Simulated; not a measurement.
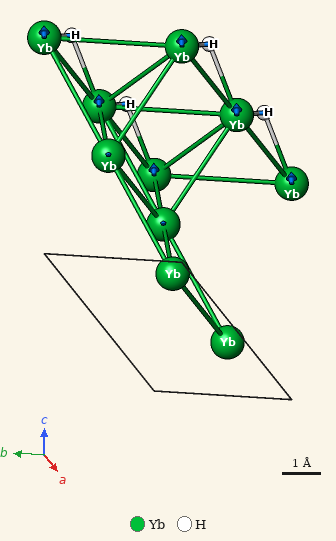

This is a constrained relaxation of a slab of composition Yb3H (cut from the Fm-3m phase). The starting structure is drawn; blue arrows show the displacements, at their true length.

A ball-and-stick model of the 2 × 1 repeat of the cell, outlined in the plane, without the vacuum, seen from a free direction.

The slab is the (1 1 1) face of Yb with H on it. 1 atoms are held fixed.

These are results of DFT PBE, scalar-relativistic, plane waves, PAW, not measurements. Set-up: plane-wave cutoff 420 eV; k-point mesh 9 × 9 × 1; occupations gaussian; smearing width 0.1 eV; no spin polarisation; dipole correction; atoms relaxed in a fixed cell; force threshold 0.03 eV/Å; at most 70 steps.

Describe the change and its energy.

The energy falls by 0.234 eV per cell of the calculation in 12 accepted moves (13 points after the start). Largest force component: 0.39 eV/Å at the start, 0.017 eV/Å at the end. 1 step only repeated the SCF at the same geometry. The forces were under the threshold at step 3 (counted from 0), but the run went on from there. The H atom moves most: 1.09 Å at 80° to the normal (+c side). By element the largest moves are H 1.09 Å, Yb 0.40 Å. The cell doesn't change. Among the contacts that change: H–Yb 3.403 → 2.334 Å, Yb–Yb 3.618 → 3.841 Å, H–Yb 2.181 → 2.333 Å, Yb–Yb 3.617 → 3.720 Å. Bond angles that change, for instance: Yb–H–Yb 115.7° → 104.7°.

Limits of the set-up: the periodic images lie only 3.7 Å apart, so the values are limited by the cell's size; 4f states are treated without a Hubbard U.

Timing: the PBE relaxation behind this (4 atoms in its input) needed 1.7 min of wall time on 4 threads of Intel Xeon 6975P-C (Granite Rapids), with a peak memory of 0.82 GiB. Launch command: `dft run input.yaml --threads 4 --pin off --max-ram 10240MiB --backend cpu --events-out ev --progress --plain --runs-dir out`. The host was shared, and the program was a development build.
